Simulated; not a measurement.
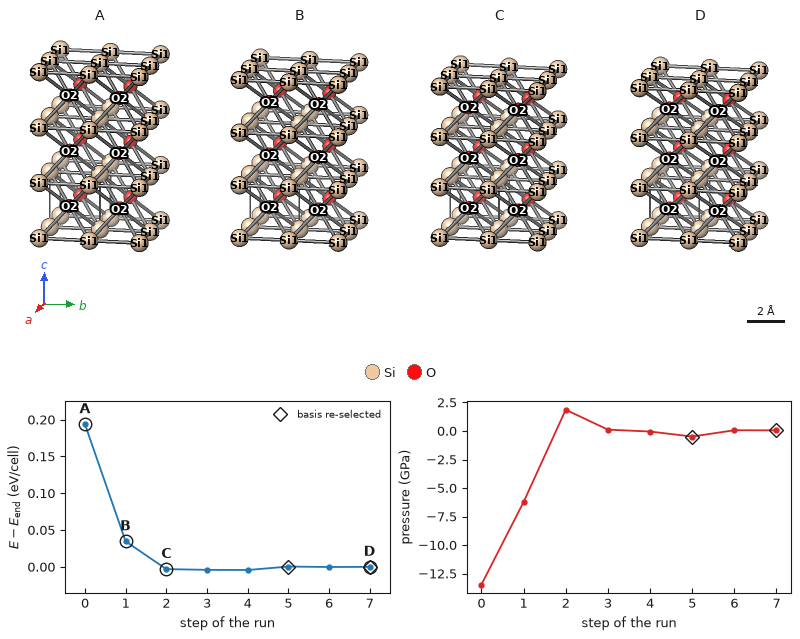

Frames of a relaxation of a crystal of SiO (a generated structure, set up in P4/mmm) (coarse preliminary run), marked on the history of the run. A ball-and-stick model of the cell of the calculation, repeated 2 × 2 × 3 with one cell outlined, seen slightly off an axis.

Method: DFT PBE, scalar-relativistic, plane waves, PAW. (plane-wave cutoff 420 eV; k-point mesh 6 × 6 × 6; occupations gaussian; smearing width 0.1 eV; no spin polarisation; cell and atoms relaxed; force threshold 0.04 eV/Å; at most 70 steps)

> What happens along the run?

Over 5 accepted moves (7 points after the start) the energy falls by 0.194 eV per cell of the calculation. All forces vanish by symmetry, so only the cell relaxes. Pressure: −13.46 GPa at the start and 0.06 GPa at the end. The SCF was repeated twice at an unchanged geometry on a basis and grid sized afresh for the cell, which shifted the energy by 4.7 meV per cell of the calculation at most. The atoms keep their places relative to the cell (all moves are under 0.005 Å). Cell: a = b 2.840 → 2.801 Å (−1.4 %), c 3.153 → 2.845 Å (−9.8 %). Volume −12.3 %. Some distances before and after: Si1–Si1 3.153 → 2.845 Å, Si1–O2 2.553 → 2.438 Å, Si1–Si1 (another image) 2.840 → 2.801 Å. The space group, which depends on the tolerance, stays P4/mmm (No. 123). Energy changes below include the shifts from bases selected anew. From step 0 to 1: volume −7.7 %, energy −0.159 eV per cell of the calculation. From step 1 to 2: volume −6.3 %, energy −37.7 meV per cell of the calculation. From step 2 to 7: volume +1.4 %, energy +3.0 meV per cell of the calculation.

The PBE cell relaxation behind this (2 atoms in its input) took 9.7 s of wall time on one thread of Intel Xeon Platinum 8259CL (Skylake/Cascade Lake), with a peak memory of 0.34 GiB. Launch command: `dft run input.yaml --threads 1 --pin off --max-ram 2048MiB --backend cpu --events-out ev --progress --plain --runs-dir out`. The host was shared with other jobs. The program was a development build.
